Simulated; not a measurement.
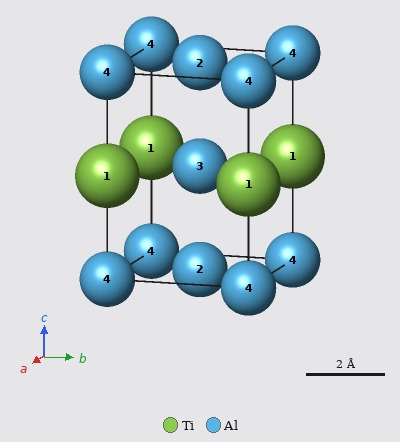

*The starting structure (spheres-only view of the cell of the calculation, seen slightly off an axis; atoms are numbered from 1 in the order of the input).*

## Geometry relaxation, with input and output: TiAl₃ (part 1 of 2)

TiAl₃ (4 atoms in the cell), computed with DFT PBE, scalar-relativistic, plane waves, PAW, no spin polarisation.

The structure was made by a generator, so it may or may not be a known phase. Figures and captions count atoms from 1; the log counts them from 0 in places.

**Output**
```
Engine: dft, x86_64-unknown-linux-gnu
Pseudopotentials: kind: paw
Pseudopotential: Ti, paw, valence charge 12, recommended cutoff 420 eV (normal), Ti.paw
Pseudopotential: Al, paw, valence charge 3, recommended cutoff 420 eV (normal), Al.paw
Functional definition: PBE
  parameter kappa = 0.804
  parameter beta = 0.06672455060314922
  exchange = pbe_x(kappa = kappa, mu = beta*pi^2/3)
  correlation = pbe_c(beta = beta)
Crystal: 4 atoms, lattice volume = 78.562 Å³
Basis set: ecut = 420 eV, 1499 PW (Γ), exchange–correlation on 54×54×80 points (8 copies of the dense FFT grid, shifted against one another)
Bands: 15, of which v1, the nominal top of the filled ones, is band 11 counted from 1 (10 counted from 0)
Symmetry: 16 space group operations
Space group: P4/mmm (ITA 123), of the structure as read, at distance tolerance 4.3e-5 Å
k-points: 140 of 1152
Non-local potential: Ti, projectors of the file, l = 0: 3, l = 1: 2, l = 2: 3, l = 3: 1
Non-local potential: Al, projectors of the file, l = 0: 2, l = 1: 2, l = 2: 1
PAW form: soft (Blöchl's): semilocal exchange-correlation on the pseudo side does not see the compensation charge
PAW one-centre angular grid: Ti, 590 points (default); XC on 64 Gauss nodes
PAW one-centre angular grid: Al, 110 points (default); XC on 64 Gauss nodes
Initial density: superposition of atomic densities (neutral atoms: chi_scale 0, normalization atom), corrected by the library's trained network
Initial wavefunctions: pseudopotential atomic-orbital guess
Functional: x = pbe(κ = 0.804, μ = 0.2195149727645171), c = pbe(β = 0.06672455060314922)
SCF iter   1: F=—  HF=-4110.477845 eV  |F-HF|=—  |Δ(HF+E_count)|=         —  Δρ=4.12e-3  dr2=2.59e-2  ethr=1.77e-3  ⟨swp⟩=5.5  Hψ=11946  notcnv=0
preconditioner: auto → Kerker (q_TF=auto, 2.190 Å⁻¹)  [metal: Δε(μ)=0.007 eV  Ē_g=4.363 eV  σ=0.100 eV  W_gap=0.04  n_scr=14 (ndim 8)  ℏωp=15.1 eV  f_vac=0.000  D(μ)=2.46/eV (n_scr^D=20)]
SCF iter   2: F=—  HF=-4110.476141 eV  |F-HF|=—  |Δ(HF+E_count)|=   1.70e-3  Δρ=1.90e-3  dr2=5.25e-3  ethr=1.23e-4  ⟨swp⟩=1.0  Hψ=3220  notcnv=0
SCF iter   3: F=—  HF=-4110.475921 eV  |F-HF|=—  |Δ(HF+E_count)|=   2.20e-4  Δρ=3.80e-4  dr2=1.13e-4  ethr=2.50e-5  ⟨swp⟩=1.7  Hψ=2206  notcnv=0
SCF iter   4: F=—  HF=-4110.475925 eV  |F-HF|=—  |Δ(HF+E_count)|=   3.55e-6  Δρ=7.79e-5  dr2=6.45e-6  ethr=5.39e-7  ⟨swp⟩=2.0  Hψ=2806  notcnv=0
SCF iter   5: F=—  HF=-4110.475854 eV  |F-HF|=—  |Δ(HF+E_count)|=   7.08e-5  Δρ=1.64e-5  dr2=2.38e-7  ethr=3.07e-8  ⟨swp⟩=2.2  Hψ=2845  notcnv=0
SCF iter   6: F=-4110.475854 eV  HF=-4110.475854 eV  |F-HF|=8.68e-9  |Δ(HF+E_count)|=   3.44e-8  Δρ=3.13e-6  dr2=1.19e-8  ethr=4.76e-10  ⟨swp⟩=8.5  Hψ=12223  notcnv=0
SCF 1 converged in 6 iterations: F = -4110.475854 eV  dr2 = 1.19e-8
  greatest PAW one-centre occupation: 0.999 electrons in one spin orbital (limit 2), on the Ti atom at site 0 (counted from 0), in its partial waves of l = 0
relax step   1: F+E_penalty+E_count = -4110.47585392 eV  Δ(F+E_penalty+E_count) = +0.000e0 eV  max|allowed force component| = 4.437e-31 eV/Å  Δτ_max = 0.0000 Å  P = +0.056 GPa  Ω = 78.562 Å³  (6 SCF iters, dr2 threshold 1.00e-7 eV, accepted)
Crystal: 4 atoms, lattice volume = 78.576 Å³
Basis set: ecut = 420 eV, 1521 PW (Γ), exchange–correlation on 54×54×80 points (8 copies of the dense FFT grid, shifted against one another)
Initial density: handed on by an earlier stage of this run
Initial wavefunctions: those handed on with the density
iter 1 solved again at ethr=1.19e-5 eV; its pass at ethr=3.10e-3 eV (dr2=2.49e-3 eV) is discarded
SCF iter   1: F=—  HF=-4110.481842 eV  |F-HF|=—  |Δ(HF+E_count)|=         —  Δρ=1.63e-3  dr2=2.83e-3  ethr=1.19e-5  ⟨swp⟩=1.9  Hψ=12654  notcnv=0
preconditioner: auto → Kerker (q_TF=auto, 2.190 Å⁻¹)  [metal: Δε(μ)=0.003 eV  Ē_g=4.337 eV  σ=0.100 eV  W_gap=0.02  n_scr=14 (ndim 8)  ℏωp=15.1 eV  f_vac=0.000  D(μ)=2.39/eV (n_scr^D=20)]
SCF iter   2: F=—  HF=-4110.481207 eV  |F-HF|=—  |Δ(HF+E_count)|=   6.35e-4  Δρ=8.75e-4  dr2=9.00e-4  ethr=1.19e-5  ⟨swp⟩=1.0  Hψ=2100  notcnv=0
SCF iter   3: F=—  HF=-4110.480930 eV  |F-HF|=—  |Δ(HF+E_count)|=   2.77e-4  Δρ=1.21e-4  dr2=1.65e-5  ethr=4.28e-6  ⟨swp⟩=2.2  Hψ=2995  notcnv=0
SCF iter   4: F=—  HF=-4110.480852 eV  |F-HF|=—  |Δ(HF+E_count)|=   7.76e-5  Δρ=2.47e-5  dr2=4.80e-7  ethr=7.88e-8  ⟨swp⟩=2.4  Hψ=3003  notcnv=0
iter 5 did not close the SCF: its close was put off for the readings that it lacked (scf_convergence_deferred on its scf_iter line)
SCF iter   5: F=-4110.480852 eV  HF=-4110.480852 eV  |F-HF|=2.44e-10  |Δ(HF+E_count)|=   4.84e-8  Δρ=3.74e-6  dr2=1.03e-8  ethr=2.29e-9  ⟨swp⟩=2.1  Hψ=2830  notcnv=0
SCF iter   6: F=-4110.480852 eV  HF=-4110.480852 eV  |F-HF|=1.22e-10  |Δ(HF+E_count)|=   1.75e-9  Δρ=6.36e-7  dr2=3.00e-10  ethr=4.91e-11  ⟨swp⟩=4.2  Hψ=10127  notcnv=0
SCF 2 converged in 6 iterations: F = -4110.480852 eV  dr2 = 3.00e-10
relax step   2: F+E_penalty+E_count = -4110.48085228 eV  Δ(F+E_penalty+E_count) = -4.998e-3 eV  max|allowed force component| = 2.465e-31 eV/Å  Δτ_max = 0.0000 Å  P = -0.038 GPa  Ω = 78.576 Å³  energy of the carried Pulay correction = -4.317e-7 eV  (6 SCF iters, dr2 threshold 4.00e-7 eV, accepted)
Crystal: 4 atoms, lattice volume = 78.510 Å³
iter 1 solved again at ethr=5.84e-8 eV; its pass at ethr=3.10e-3 eV (dr2=1.23e-5 eV) is discarded
SCF iter   1: F=—  HF=-4110.480966 eV  |F-HF|=—  |Δ(HF+E_count)|=         —  Δρ=1.06e-4  dr2=1.36e-5  ethr=5.84e-8  ⟨swp⟩=2.0  Hψ=12706  notcnv=0
preconditioner: auto → Kerker (q_TF=auto, 2.190 Å⁻¹)  [metal: Δε(μ)=0.008 eV  Ē_g=4.342 eV  σ=0.100 eV  W_gap=0.05  n_scr=14 (ndim 8)  ℏωp=15.1 eV  f_vac=0.000  D(μ)=2.39/eV (n_scr^D=20)]
SCF iter   2: F=—  HF=-4110.480888 eV  |F-HF|=—  |Δ(HF+E_count)|=   7.80e-5  Δρ=5.52e-5  dr2=4.00e-6  ethr=5.84e-8  ⟨swp⟩=1.0  Hψ=2100  notcnv=0
SCF iter   3: F=—  HF=-4110.480887 eV  |F-HF|=—  |Δ(HF+E_count)|=   1.15e-6  Δρ=9.41e-6  dr2=1.18e-7  ethr=1.90e-8  ⟨swp⟩=1.9  Hψ=2704  notcnv=0
iter 4 did not close the SCF: its close was put off for the readings that it lacked (scf_convergence_deferred on its scf_iter line)
SCF iter   4: F=-4110.480887 eV  HF=-4110.480887 eV  |F-HF|=2.21e-9  |Δ(HF+E_count)|=   2.90e-8  Δρ=2.43e-6  dr2=5.05e-9  ethr=5.61e-10  ⟨swp⟩=2.3  Hψ=2823  notcnv=0
iter 5 did not close the SCF: its close was put off for the readings that it lacked (scf_convergence_deferred on its scf_iter line)
SCF iter   5: F=-4110.480887 eV  HF=-4110.480887 eV  |F-HF|=8.09e-11  |Δ(HF+E_count)|=  8.37e-11  Δρ=6.98e-7  dr2=2.87e-10  ethr=2.41e-11  ⟨swp⟩=2.5  Hψ=3017  notcnv=0
SCF iter   6: F=-4110.480887 eV  HF=-4110.480887 eV  |F-HF|=9.09e-13  |Δ(HF+E_count)|=  1.27e-11  Δρ=1.03e-7  dr2=6.08e-12  ethr=1.37e-12  ⟨swp⟩=3.1  Hψ=9198  notcnv=0
SCF 3 converged in 6 iterations: F = -4110.480887 eV  dr2 = 6.08e-12
relax step   3: F+E_penalty+E_count = -4110.48088652 eV  Δ(F+E_penalty+E_count) = -3.424e-5 eV  max|allowed force component| = 2.342e-30 eV/Å  Δτ_max = 0.0000 Å  P = +0.014 GPa  Ω = 78.510 Å³  energy of the carried Pulay correction = +1.564e-5 eV  (6 SCF iters, accepted)
Basis set: ecut = 420 eV, 1521 PW (Γ), exchange–correlation on 54×54×72 points (8 copies of the dense FFT grid, shifted against one another)
Initial wavefunctions: pseudopotential atomic-orbital guess (no wavefunctions were taken with the density)
iter 1 solved again at ethr=6.87e-9 eV; its pass at ethr=3.10e-3 eV (dr2=1.44e-6 eV) is discarded
SCF iter   1: F=—  HF=-4110.480973 eV  |F-HF|=—  |Δ(HF+E_count)|=         —  Δρ=3.91e-5  dr2=3.81e-8  ethr=6.87e-9  ⟨swp⟩=3.2  Hψ=18248  notcnv=0
SCF iter   2: F=—  HF=-4110.480894 eV  |F-HF|=—  |Δ(HF+E_count)|=   7.87e-5  Δρ=1.98e-5  dr2=8.69e-9  ethr=1.81e-10  ⟨swp⟩=2.9  Hψ=3713  notcnv=0
SCF iter   3: F=—  HF=-4110.480895 eV  |F-HF|=—  |Δ(HF+E_count)|=   1.14e-6  Δρ=5.46e-6  dr2=6.85e-10  ethr=4.14e-11  ⟨swp⟩=1.2  Hψ=2279  notcnv=0
iter 4 did not close the SCF: its close was put off for the readings that it lacked (scf_convergence_deferred on its scf_iter line)
SCF iter   4: F=-4110.480895 eV  HF=-4110.480895 eV  |F-HF|=4.55e-12  |Δ(HF+E_count)|=   9.32e-8  Δρ=1.23e-7  dr2=6.39e-12  ethr=3.26e-12  ⟨swp⟩=2.6  Hψ=2918  notcnv=0
iter 5 did not close the SCF: its close was put off for the readings that it lacked (scf_convergence_deferred on its scf_iter line)
SCF iter   5: F=-4110.480895 eV  HF=-4110.480895 eV  |F-HF|=9.09e-13  |Δ(HF+E_count)|=  6.37e-12  Δρ=4.50e-8  dr2=1.18e-12  ethr=1.00e-12  ⟨swp⟩=1.0  Hψ=2100  notcnv=0
iter 6 did not close the SCF: its close was put off for the readings that it lacked (scf_convergence_deferred on its scf_iter line)
SCF iter   6: F=-4110.480895 eV  HF=-4110.480895 eV  |F-HF|=9.09e-13  |Δ(HF+E_count)|=  9.09e-13  Δρ=1.03e-8  dr2=9.21e-14  ethr=1.00e-12  ⟨swp⟩=1.0  Hψ=2100  notcnv=0
iter 7 did not close the SCF: its close was put off for the readings that it lacked (scf_convergence_deferred on its scf_iter line)
SCF iter   7: F=-4110.480895 eV  HF=-4110.480895 eV  |F-HF|=9.09e-13  |Δ(HF+E_count)|=  9.09e-13  Δρ=3.60e-9  dr2=1.15e-14  ethr=1.00e-12  ⟨swp⟩=1.0  Hψ=2100  notcnv=0
SCF iter   8: F=-4110.480895 eV  HF=-4110.480895 eV  |F-HF|=0.00e0  |Δ(HF+E_count)|=  9.09e-13  Δρ=1.36e-9  dr2=1.57e-15  ethr=1.00e-12  ⟨swp⟩=2.0  Hψ=6221  notcnv=0
SCF 4 converged in 8 iterations: F = -4110.480895 eV  dr2 = 1.57e-15
relax step   4: F+E_penalty+E_count = -4110.48089545 eV  Δ(F+E_penalty+E_count) = -8.928e-6 eV  max|allowed force component| = 3.846e-30 eV/Å  Δτ_max = 0.0000 Å  P = +0.015 GPa  Ω = 78.510 Å³  stress off target by 1.59e-2 GPa  SCF on the basis re-selected at this cell (its energy is not comparable with the rows above)  (8 SCF iters)
```

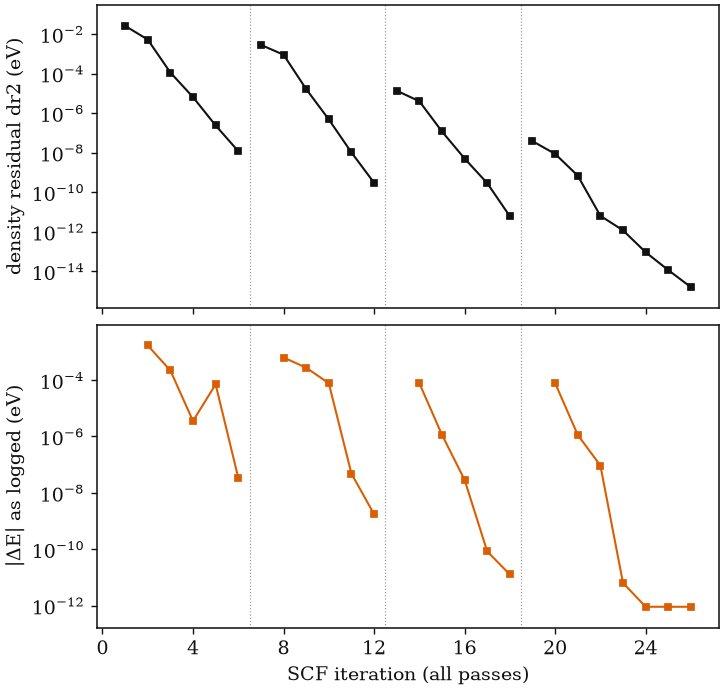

*Convergence of the self-consistent field: density residual dr2 and size of the energy change against the SCF iteration. The dotted lines part the SCF passes of the relaxation: geometry steps, rejected trials and re-solves on a re-selected basis.*

The passes take 6, 6, 6 and 8 iterations.

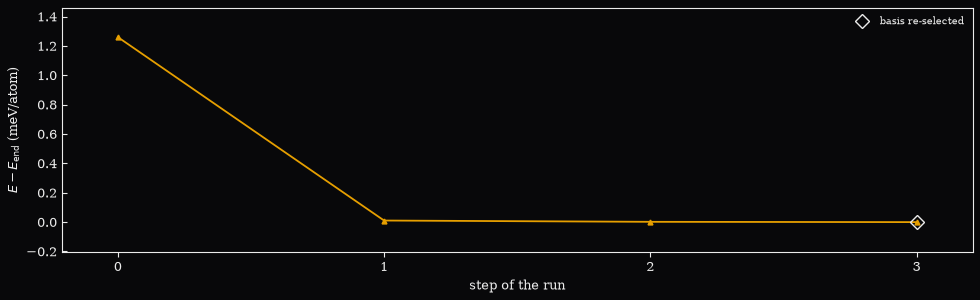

*Progress of the relaxation, step by step (the first geometry is step 0 here and step 1 in the log).*

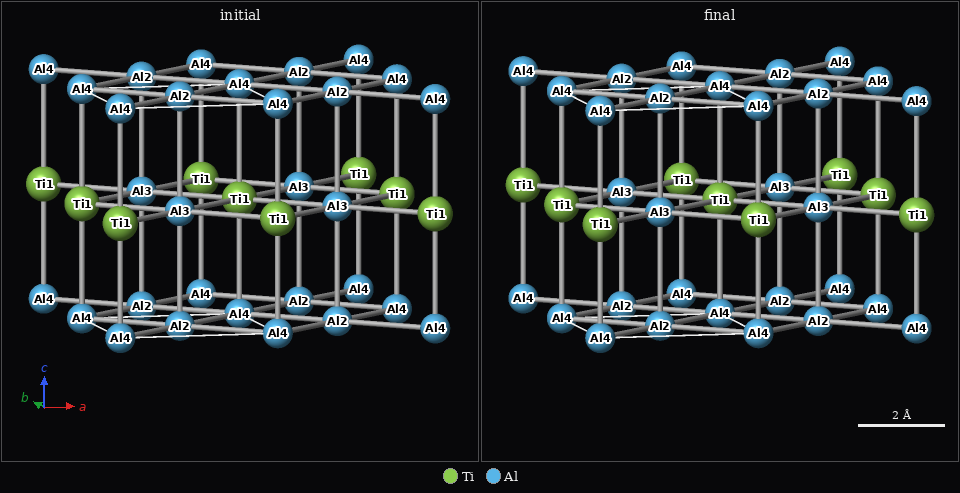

*Before (left) and after (right) the relaxation, at one scale (ball-and-stick view of the cell of the calculation, repeated 2 × 2 × 1, seen slightly off an axis).*

Over 2 geometry steps the energy falls by 1.3 meV per atom. All forces vanish by symmetry, so only the cell relaxes. Pressure: 0.06 GPa at the start and 0.01 GPa at the end. No atom moves by more than 0.005 Å relative to the cell. The volume changes by −0.1 %, with a = b 3.804 → 3.821 Å (+0.4 %), c 5.429 → 5.377 Å (−1.0 %). Among the contacts that change: Ti1–Al4 2.715 → 2.689 Å, Al2–Al3 2.715 → 2.689 Å, Ti1–Al3 2.690 → 2.702 Å, Al2–Al4 2.690 → 2.702 Å. The space group stays P4/mmm (No. 123). A last SCF at the same geometry on a re-selected plane-wave basis shifts the energy by next to nothing (0.0 meV per atom). (Atoms are counted from 1 in the order of the input.)

Time and hardware: the PBE cell relaxation behind this (4 atoms in its input) took 16 s of wall time on one thread of AMD EPYC 9R45 (Zen 5), with a peak memory of 0.5 GiB. The command was `dft run input.yaml --threads 1 --pin off --max-ram 2560MiB --backend cpu --events-out ev --progress --plain --runs-dir out`. The host was shared, and the program was a development build.
